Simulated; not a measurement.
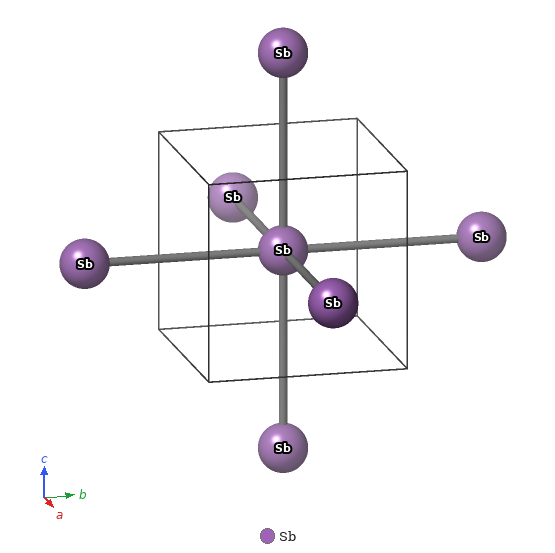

A ball-and-stick picture of a crystal structure, seen slightly off an axis. The parallelepiped is the unit cell. Every bond is drawn to its end, so some atoms lie outside the box.

Sb, a = 3.109 Å, b = 3.109 Å, c = 3.110 Å, α = 90.00°, β = 90.00°, γ = 90.11°. Strictly the space group is Cmmm (No. 65, within 0.01 Å). It is a distorted form of a primitive cubic structure, space group Pm-3m (No. 221) within 0.25 Å: simple cubic (α-Po type). The model was built from a structure type filled with this element by a generator (whether the element takes this form wasn't checked). Earlier steps of the study may have refined or changed the cell and positions. The program was used for an electronic-structure calculation on it.

This one geometry was computed with an electronic-structure code (DFT, plane waves, PAW) at three levels of theory: r2SCAN, PBE with spin-orbit coupling and PBE.

### How does the band gap change with the level of theory?

All levels give a metal.

### Collect the results in a table.

| level | cutoff (eV) | k-mesh of the run's cell | gap (eV) | pressure (GPa) |
| --- | --- | --- | --- | --- |
| r2SCAN | 500 | 18×18×18 | metal | -1.2 |
| PBE with spin-orbit coupling | 420 | 18×18×18 | metal | 0.1 |
| PBE | 420 | 18×18×18 | metal | 0.0 |

Gaps are taken on the k-mesh or band path of each run.

Wall-clock times: PBE single point, 42 s; r2SCAN single point, 80 s; PBE single point with spin-orbit coupling, 2.4 min. They ran on one thread of Arm Neoverse V2. Launch command: `dft run input.yaml --threads 1 --pin off --max-ram 2560MiB --backend cpu --events-out ev --progress --plain --runs-dir out`. The times give a sense of scale, and aren't a controlled comparison. The hosts were shared, so the times are rough. The program was a development build.
